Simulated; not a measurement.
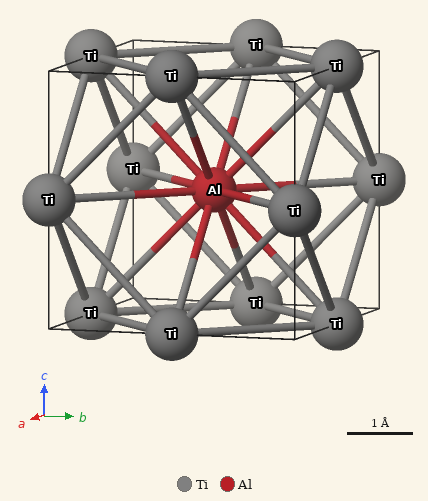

Normal modes of crystalline Ti$_{3}$Al (a generated structure), at the zone centre. A ball-and-stick model of the cell of the calculation, seen slightly off an axis.

The calculation used DFT PBE, scalar-relativistic, plane waves, PAW. Set-up: plane-wave cutoff 420 eV; k-point mesh 12 × 12 × 12; occupations fermi dirac; smearing width 0.15 eV; no spin polarisation.

The frequencies depend somewhat on the k-mesh and the smearing.

> Give the spectrum at this point.

The calculation's cell holds 4 atoms, so there are 9 optical modes, in 3 levels. The optical modes span 2T₁u + T₂u. No level is unstable.

```tsv
level	symmetry	frequency (cm⁻¹)	activity
1	T₁u	218	infrared-active
2	T₂u	243	silent
3	T₁u	286	infrared-active
```

In this calculation the crystal has no gap, so free carriers would screen its infrared response.

The displacement patterns (one member of each degenerate set):

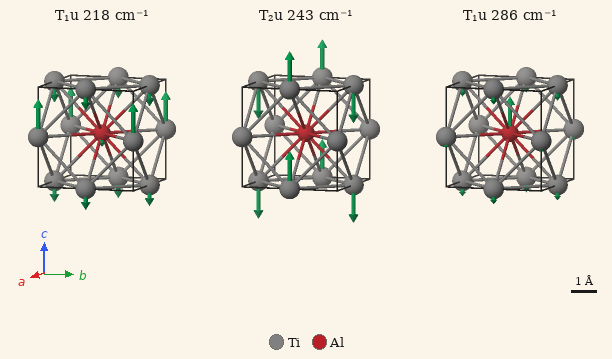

The PBE phonon run behind this took 7.6 min (wall time) on one thread of Intel Xeon Platinum 8559C (Emerald Rapids), with a peak memory of 1.7 GiB. The host was shared, so the time is rough. The program was a development build.
